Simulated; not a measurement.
Consider AlCu.

```
Al Cu
1.0
     5.55361    0.00000    0.00000
     0.00000    0.00000   -5.55361
     0.00000    5.55361    0.00000
Al Cu
4 4
Direct
  0.75000 0.75000 0.25000
  0.25000 0.75000 0.75000
  0.25000 0.25000 0.25000
  0.75000 0.25000 0.75000
  0.50000 0.50000 0.00000
  0.00000 0.50000 0.50000
  0.00000 0.00000 0.00000
  0.50000 0.00000 0.50000
```

Space group F-43m; a structure generated by program, which may or may not match a known phase; computed without spin polarisation.

All numbers below come from DFT PBE, scalar-relativistic, plane waves, PAW.

Q: What can the converged valence pseudo-density and electron localisation function tell about the bonding?

A: Al–Cu (2.40 Å): ρ is about 0.35 e/Å³ halfway; the ELF peaks at about 0.80 between the atoms.
Bader's partition of the density gives Al +1.25 and Cu −1.25 e.

Q: Does the calculation give a band gap?

A: It has no gap at the Fermi level in this calculation.

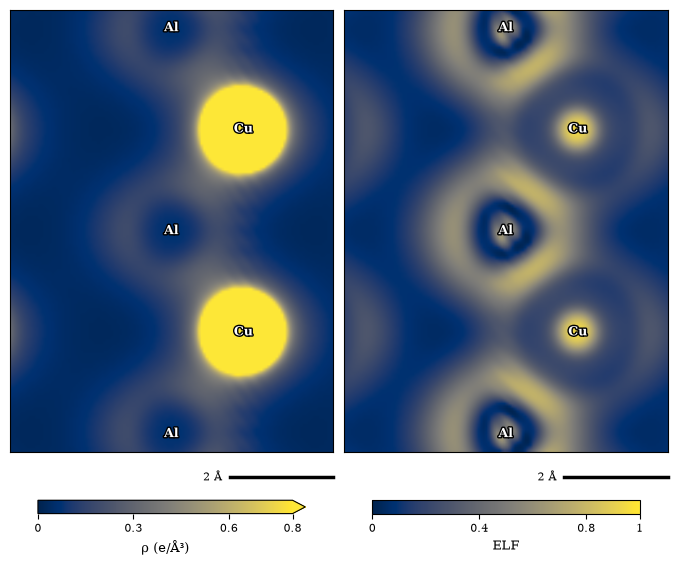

Computed valence pseudo-density and electron localisation function on the (011) plane of the conventional cell, in this order. 

Time and hardware: the PBE single point behind this (2 atoms in its input) needed 26 s (wall time) on one thread of Intel Xeon 6975P-C (Granite Rapids), with a peak memory of 0.47 GiB. The host was shared, so the time is rough. The program was a development build.
